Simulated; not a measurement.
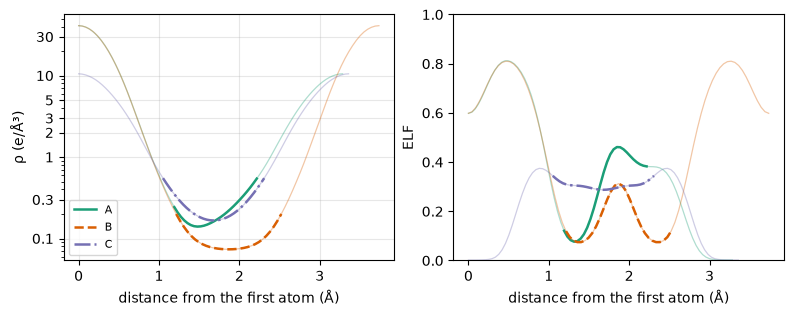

The picture shows: Yb2Pb. Valence charge density (pseudo) and electron localisation function along straight lines between neighbouring atoms. Thin, pale parts lie inside the atomic spheres.

Space group I4/mcm; built by placing these elements on a known structure type; computed without spin polarisation; no Hubbard U on the f states and no spin–orbit coupling.

All numbers below come from DFT, PAW plane waves, r2SCAN.

The density is the valence pseudo-density of a PAW calculation; it isn't the true density close to the nuclei.

Which curve belongs to which contact (Pb–Pb, Yb–Pb and Yb–Yb)? The first atom named is at distance zero.

Curve A: Yb–Pb (3.28 Å): ρ is about 0.15 e/Å³ halfway; the ELF is about 0.30 at the midpoint and 0.10 at its lowest between the atoms (no localised pair shows between them). Curve B: Yb–Yb (3.74 Å): ρ is about 0.07 e/Å³ halfway; the ELF is about 0.30 at the midpoint: no shared electron pair shows on this line. Curve C: Pb–Pb (3.36 Å): the density is about 0.17 e/Å³ at the midpoint; the ELF is about 0.30 at the midpoint; no localised pair shows between them.

Time and hardware: the run behind this (6 atoms in its input) took 3.4 min on 2 threads of Arm Neoverse V2, with a peak memory of 1.1 GiB. Launch command: `dft run input.yaml --threads 2 --pin off --max-ram 2560MiB --backend cpu --events-out ev --progress --plain --runs-dir out`. The host was shared, and the program was a development build.
